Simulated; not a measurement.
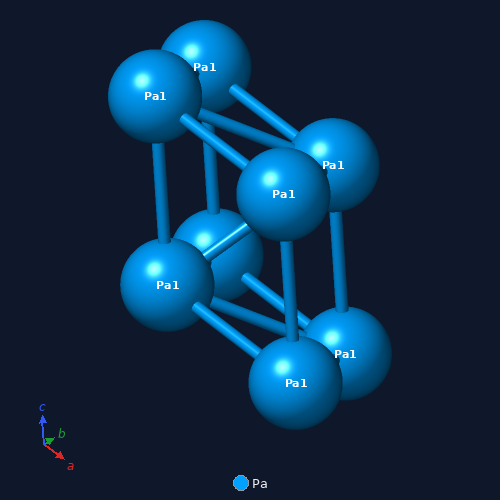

The system is Pa (I4/mmm, No. 139; 1 atom in the cell); the picture shows the reference structure. The energy is mapped over volume and the cell's shape. Coordinates scanned: (1) volume per atom; (2) c/a of the conventional cell. Nothing is relaxed (symmetry fixes all fractional coordinates). The grid has 7 × 7 points. Points are written as (first, second). Energies: meV/atom, counted from the lowest grid point. Open f shells are treated without U or spin-orbit coupling. These are results of an electronic-structure code, DFT PBE, scalar-relativistic, plane waves, PAW, not measurements. Settings: cutoff 420 eV, k-mesh 20×20×20, gaussian smearing 0.15 eV, no spin polarisation.

Its coordinates:

```xyz
1
Lattice="-1.9673 1.9673 1.5963 1.9673 -1.9673 1.5963 1.9673 1.9673 -1.5963" Properties=species:S:1:pos:R:3 pbc="T T T"
Pa    0.0000    0.0000    0.0000
```

Range: volume per atom from 23.88 to 28.87 Å³; c/a of the conventional cell from 0.749 to 0.879.

### What will the energy surface look like?

The lowest grid point is at (24.71 Å³, 0.811). No other kind of well shows on this grid. The highest grid point, (28.87 Å³, 0.879), lies 205 meV/atom above the lowest.

| c/a of the conventional cell ↓, volume per atom → | 23.88 | 24.71 | 25.54 | 26.38 | 27.21 | 28.04 | 28.87 |
| --- | --- | --- | --- | --- | --- | --- | --- |
| 0.879 | 64 | 53 | 58 | 78 | 111 | 154 | 205 |
| 0.856 | 34 | 24 | 30 | 51 | 85 | 128 | 181 |
| 0.833 | 16 | 6 | 13 | 35 | 68 | 112 | 165 |
| 0.811 | 10 | 0 | 7 | 29 | 62 | 106 | 158 |
| 0.790 | 17 | 7 | 13 | 34 | 67 | 110 | 162 |
| 0.769 | 41 | 29 | 33 | 52 | 83 | 125 | 175 |
| 0.749 | 80 | 65 | 68 | 84 | 113 | 152 | 200 |

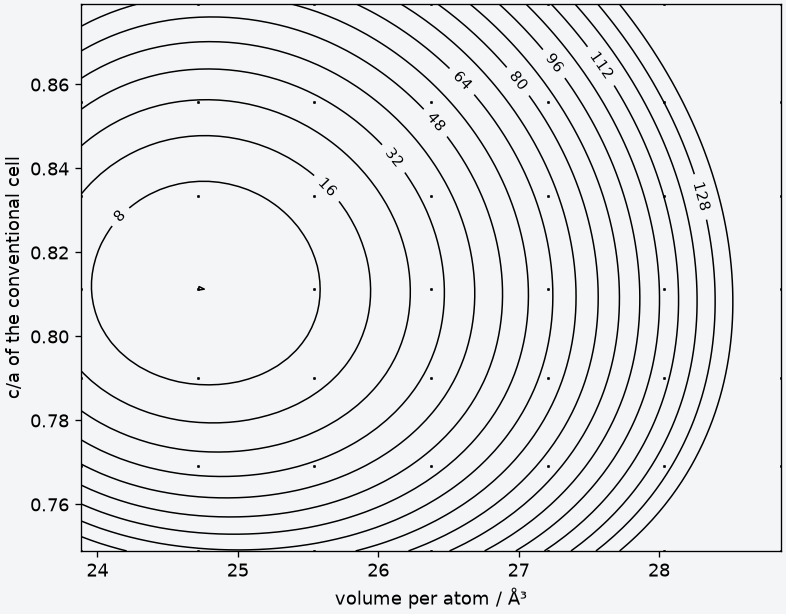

In the figure: contour lines labelled in meV/atom (none above 136), dots at the grid points. Between grid points the surface is interpolated.

The whole map (49 points run) took 9.2 min on 2 threads of Intel(R) Xeon(R) Platinum 8488C (Sapphire Rapids), with other jobs on the host.
